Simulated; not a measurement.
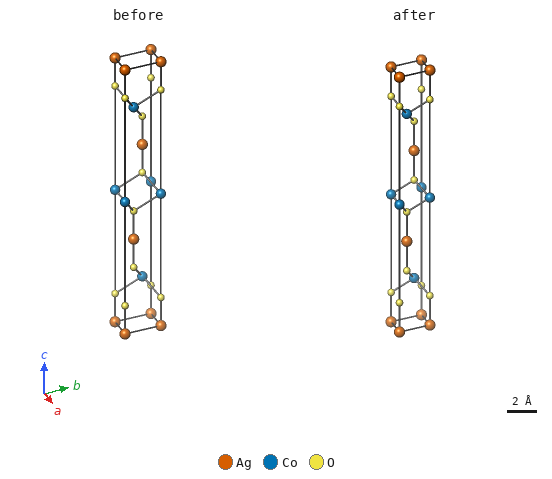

The structure of a crystal of CoAgO2 (built on the delafossite type) before (left) and after (right) a relaxation, at one scale.

Style: ball-and-stick. Shown: the conventional cell (3 times the calculation's cell), slightly off an axis. Lengths and directions refer to the drawn axes.

All numbers below come from DFT PBEsol, scalar-relativistic, plane waves, PAW. (plane-wave cutoff 420 eV; k-point mesh 10 × 10 × 10; occupations gaussian; smearing width 0.05 eV; collinear spin; cell and atoms relaxed; force threshold 0.01 eV/Å; at most 60 steps)

**Summarise the run.**

The largest moves relative to the cell, 0.16 Å, are those of O atoms. Co and Ag stay in place. The volume changes by −30.8 %, with a = b 3.358 → 2.843 Å (−15.4 %), c 19.019 → 18.367 Å (−3.4 %). Among the contacts that change: Ag–Ag 3.358 → 2.843 Å, Co–O 2.250 → 1.894 Å, Ag–O 2.027 → 2.115 Å. The space group stays R-3m (No. 166). After 8 accepted moves (10 points after the start) the energy has fallen by 733 meV per atom. Largest force component: 1.7 eV/Å at the start, 0.00057 eV/Å at the end. The pressure goes from −20.70 to 0.01 GPa. At 2 points the geometry stayed and the basis and grid were re-selected for the new cell (energy shift of 4.0 meV per atom at most each time). The program noted that the starting moments weren't kept.

Run time: the PBEsol cell relaxation behind this (4 atoms in its input) took 3 min of wall time on 4 threads (processor not recorded). The program was a development build.
